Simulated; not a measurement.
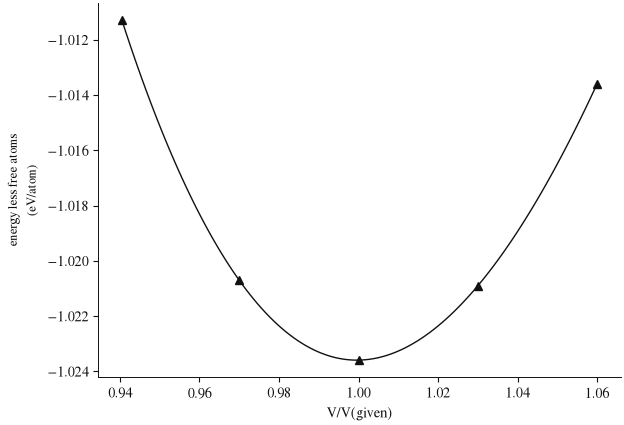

Plotted: energy less free atoms against V/V(given).

Computed with an electronic-structure code: periodic Kohn-Sham DFT of a crystal at fixed atoms, scaled to the stated factor times the given cell; pressure positive in compression, energy less spherical unpolarised free atoms. Level: PBE.

> For which of these solids was it computed?
A. Si, Im-3m (No. 229), 14.7 Å³/atom
B. Zn, Im-3m (No. 229), 15.4 Å³/atom
C. Cl, P6_3/mmc (No. 194), 22.9 Å³/atom

B, Zn: energy less free atoms from −1.0236 eV/atom to −1.0113 eV/atom, V0 15.37 Å³/atom, B0 64.6 GPa. The others give: Si, energy less free atoms from −4.8909 eV/atom to −4.8740 eV/atom, V0 14.66 Å³/atom, B0 92.7 GPa; Cl, energy less free atoms from −1.0766 eV/atom to −1.0725 eV/atom, V0 22.87 Å³/atom, B0 32.6 GPa.

For Cl, limits of the calculation: the atomic fractions, and in a volume scan the shape, are frozen while scaling, which makes layered, chain and framework solids too stiff.

Cost: 15 timed runs behind this needed 4.4 to 49 s of wall time each (median 9.3 s), on one thread of Arm Neoverse V1 or Arm Neoverse V2 (where recorded). Some hosts were shared, and the program was a development build.
